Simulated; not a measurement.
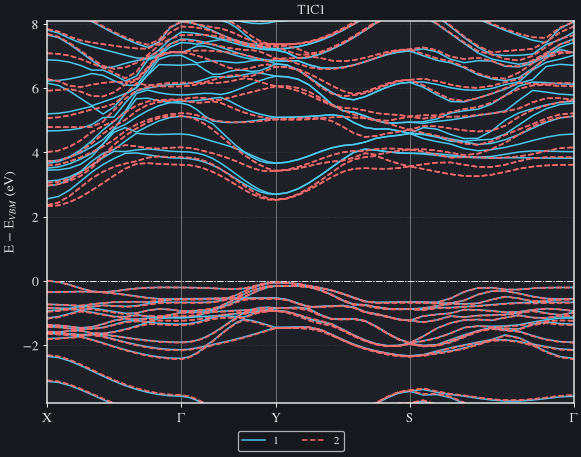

Band structures of a (110) slab cut from TlCl (Pm-3m), ended by TlCl planes, 8 atoms in the cell, by two methods on the same cell. Each is counted from its own valence-band top.

Which curve is which? The methods: PBE, PBE+SOC.

Answer. 1 is PBE; 2 is PBE+SOC. PBE gives a gap of 2.56 eV along the path and PBE+SOC gives a gap of 2.33 eV along the path. Spin-orbit coupling splits levels that are degenerate without it.

Settings. PBE: DFT PBE, scalar-relativistic, plane waves, PAW, no spin polarisation, 7×5×1 k mesh, 420 eV cutoff. PBE+SOC: DFT PBE, spin-orbit coupling, plane waves, PAW, 7×5×1 k mesh, 420 eV cutoff, Gaussian smearing of 0.05 eV.

Of two timed runs behind this (inputs of 8 atoms), the shorter needed 1.8 min of wall time and the longer 15 min, on 2 threads of Arm Neoverse V2. The hosts were shared, so the times are rough. The program was a development build.
